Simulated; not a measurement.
System BiPt (space group P6_3/mmc, No. 194); source of the atomic positions: the geometry relaxed with DFT PBE, scalar-relativistic, plane waves, PAW; the starting structure was generated, so it need not be a known form of this composition.

```yaml
crystal:
  lattice:
    - [3.83755, 0.00000, 0.00000]
    - [-1.91878, 3.32342, 0.00000]
    - [0.00000, 0.00000, 7.46600]
  atoms:
    - { symbol: Bi, position: [0.00000, 0.00000, 0.00000] }
    - { symbol: Pt, position: [0.33333, 0.66667, 0.25000] }
    - { symbol: Bi, position: [0.00000, 0.00000, 0.50000] }
    - { symbol: Pt, position: [0.66667, 0.33333, 0.75000] }
```

Describe the stacking along c, with columns A (0, 0), B (1/3, 2/3), C (2/3, 1/3) of the hexagonal mesh.

Bi(A) – Pt(B) – Bi(A) – Pt(C) (four layers in 7.47 Å).

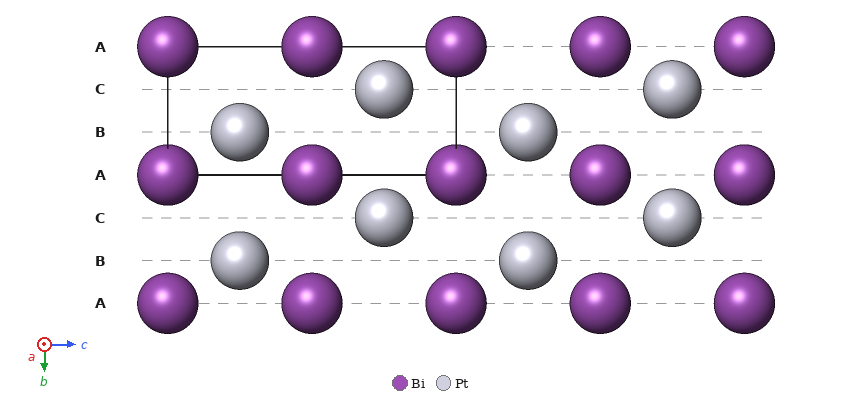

The picture looks along a close-packed row of the hexagonal mesh; c points to the right. The dashed lines mark the three columns A (0, 0), B (1/3, 2/3) and C (2/3, 1/3). The sequence starts with the first layer at or above the cell's origin.

Cost: the PBE cell relaxation behind this (4 atoms in its input) needed 2.7 min of wall time on one thread of Intel Xeon Platinum 8375C (Ice Lake), with a peak memory of 0.56 GiB. The host was shared with other jobs. The program was a development build.
